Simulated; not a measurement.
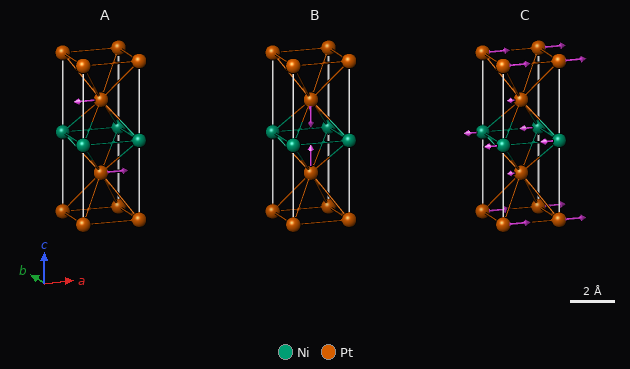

Modes of solid NiPt3 (a generated structure), space group P4/mmm (No. 123), at the zone centre (one member of each degenerate set). The pink arrows give the relative displacements of the atoms. A ball-and-stick model of the cell of the calculation, seen slightly off an axis.

Theory: DFT PBE, scalar-relativistic, plane waves, PAW.

The frequencies depend somewhat on the k-mesh and the smearing.

Q: Give the symmetry species and the selection rules of each.

A: A is E_g, Raman-active by symmetry (77 cm⁻¹). B is A₁g, Raman-active by symmetry (128 cm⁻¹). C is E_u, infrared-active by symmetry (87 cm⁻¹). The crystal has a centre of inversion, so no mode is both. In a metal the free carriers screen the infrared response.

The PBE phonon run behind this needed 23 min on one thread of Intel Xeon 6975P-C (Granite Rapids), with a peak memory of 2 GiB. The host was shared, and the program was a development build.
